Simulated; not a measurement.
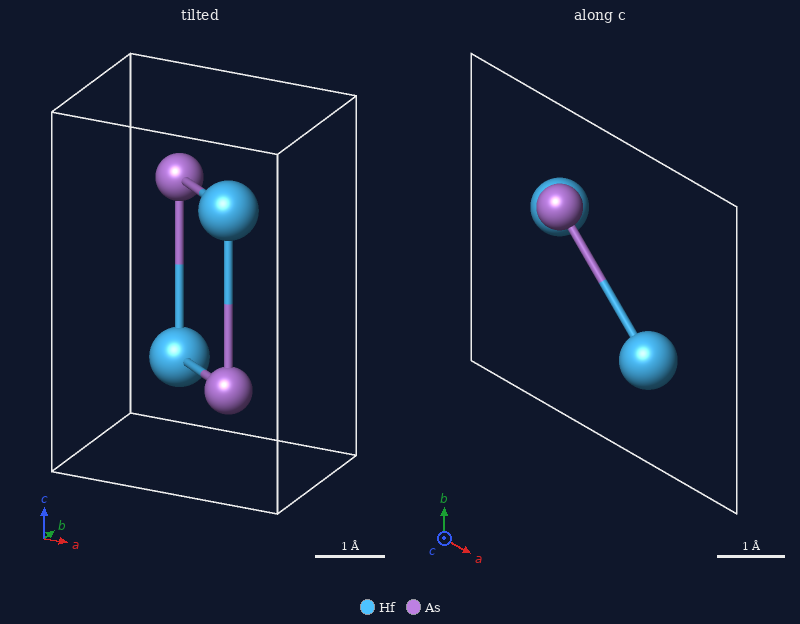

A ball-and-stick rendering, viewed slightly off an axis and along the c axis. The edges of the conventional unit cell are marked. Cell: a = 4.60 Å, b = 4.60 Å, c = 5.32 Å, α = 90.00°, β = 90.00°, γ = 120.00°.

The structure was taken from a structure type filled with these elements by a generator (whether the compound takes this form wasn't checked). Earlier steps of the study, as a rule a relaxation of our own, may have changed the cell and positions, so they can lie some per cent off the listed ones. It was run through an electronic-structure code as a DFT input.

Q: Explain the picture.

A: Chemical formula HfAs. Its lattice is primitive hexagonal, its space group P6_3/mmc (No. 194). Cell content 2 Hf, 2 As; Z = 2. The neighbours of Hf are five As in a trigonal bipyramidal arrangement at about 2.7 Å. Each As atom has five Hf in a trigonal bipyramidal arrangement at about 2.7 Å around it. Not all metal-metal contacts are counted. The bonds build a three-dimensional framework.

Calculation details: unnamed code, DFT PBE, scalar-relativistic, plane waves, PAW; plane-wave cutoff 420 eV, the zone sampled with 10×10×6 points, Gaussian smearing of 0.05 eV, no spin polarisation.

Q: How large a gap does the method give, if there is one?

A: A metal: bands cross the Fermi level.

Q: What charge does Bader's analysis assign to each element?

A: Hf +1.57 e; As -1.57 e.

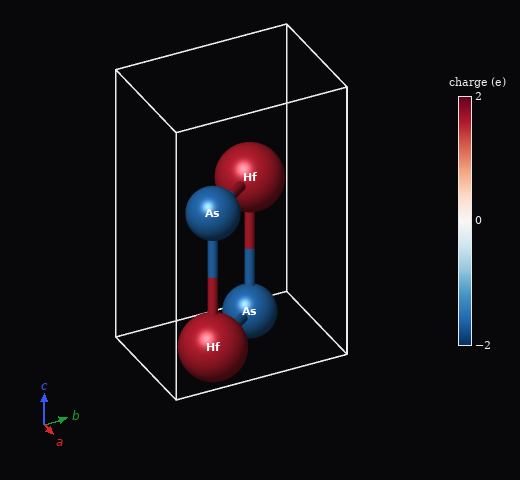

The atoms coloured by those charges. The run's cell of 4 atoms is drawn, so axes and origin can differ from the first picture.

Q: Can this geometry be taken as optimised?

A: Yes. All forces vanish to within 0.01 eV/Å. The pressure is 0.0 GPa, close to zero.

Run time: the PBE single point behind this (4 atoms in its input) took 62 s (wall time) on 2 threads of Arm Neoverse V1, with a peak memory of 0.71 GiB. Launch command: `dft run input.yaml --threads 2 --pin off --max-ram 2662MiB --backend cpu --events-out ev --progress --plain --runs-dir out`. The host was shared, and the program was a development build.
